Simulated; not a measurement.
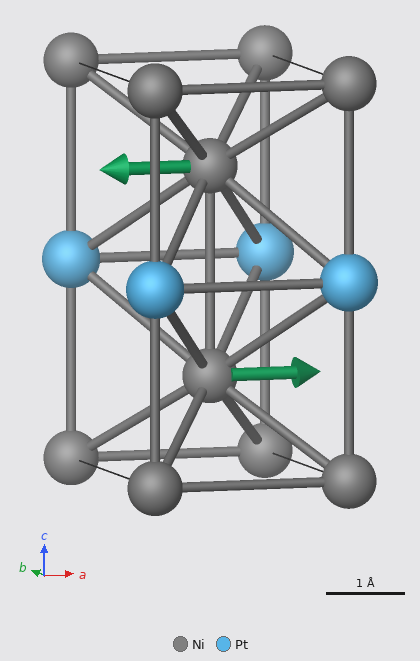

One vibrational mode of a crystal of Ni₃Pt (a generated structure) at the zone centre. The green arrows give the relative displacements of the atoms. A ball-and-stick model of the cell of the calculation, seen slightly off an axis.

These are results of DFT PBE, scalar-relativistic, plane waves, PAW, not measurements.

Input
```yaml
crystal:
  lattice:
    - [2.6397976743, 0.0, 0.0]
    - [0.0, 3.5752167848, 0.0]
    - [0.0, 0.0, 5.1939992776]
  atoms:
    - { symbol: Ni, position: [0.0, 0.0, 0.0], spin: 0.82 }
    - { symbol: Ni, position: [0.5, 0.5, 0.236016784], spin: 0.79 }
    - { symbol: Ni, position: [0.5, 0.5, 0.763983216], spin: 0.79 }
    - { symbol: Pt, position: [0.0, 0.0, 0.5], spin: 0.37 }
basis:
  ecutwfc: 420
kpoints:
  mp_grid: { grid: [18, 14, 10] }
hamiltonian:
  xc: pbe
scf:
  occupations: { method: gaussian, width: 0.2 }
output:
  eigenvalues: true
  populations: true
magnetization:
  spin_polarized: true
phonons:
  method: dfpt
  eigenvectors: true
```

Command:
```bash
dft run input.yaml --threads 4 --pin off --max-ram 8192MiB --backend cpu --events-out ev --progress --plain --runs-dir out
```

The frequencies depend somewhat on the k-mesh and the smearing.

Describe the mode and give its frequency.

Answer. This is the B₂g mode at 155 cm⁻¹, optical level 3 of 8, counted from below (close levels taken together), Raman-active by symmetry. The Ni (1a) and Pt atoms stay at rest; all motion is along a; atoms of one kind move against one another, with no net shift of their sublattice.

Run time: the PBE phonon run behind this took 27 min on 4 threads of Intel Xeon at 2.5 GHz (Skylake/Cascade Lake), with a peak memory of 4.7 GiB. The host was shared, and the program was a development build.
